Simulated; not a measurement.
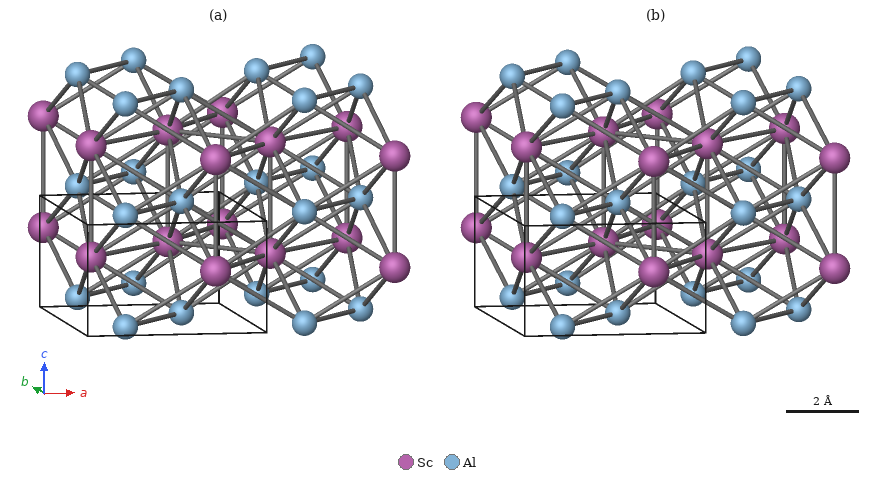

The structure of solid ScAl (a generated structure, set up in Cmmm) before (left) and after (right) a relaxation, at one scale.

A ball-and-stick model of the cell of the calculation, repeated 2 × 2 × 2 with one cell outlined, seen slightly off an axis.

Level of theory: DFT PBE, scalar-relativistic, plane waves, PAW. (plane-wave cutoff 420 eV; k-point mesh 10 × 10 × 14; occupations fermi dirac; smearing width 0.15 eV; no spin polarisation; cell and atoms relaxed; force threshold 0.001 eV/Å; at most 60 steps)

Summarise the run.

Answer. The largest moves relative to the cell, 0.013 Å, are those of Al atoms. Largest moves by element: Al 0.013 Å, Sc 0.008 Å. The volume changes by +0.5 %, with a = b 5.013 → 5.057 Å (+0.9 %), c 3.142 → 3.113 Å (−0.9 %), γ 98.5° → 99.8°. Among the contacts that change: Sc–Sc 3.428 → 3.475 Å, Al–Al 2.794 → 2.758 Å, Sc–Sc 3.142 → 3.113 Å, Al–Sc 2.960 → 2.977 Å. The space group stays Cmmm (No. 65). After 9 accepted moves (11 points after the start) the energy has fallen by 0.6 meV per atom. Largest force component: 0.031 eV/Å at the start, 0.00017 eV/Å at the end. The pressure goes from 0.24 to 0.00 GPa. At 2 points the geometry stayed and the basis and grid were re-selected for the new cell (energy shift of less than 0.05 meV per atom at most each time). The run took 4.6 min on 1 thread of AMD EPYC 7R43 64-Core Processor (Zen 3) (shared host), peak memory 0.64 GiB.
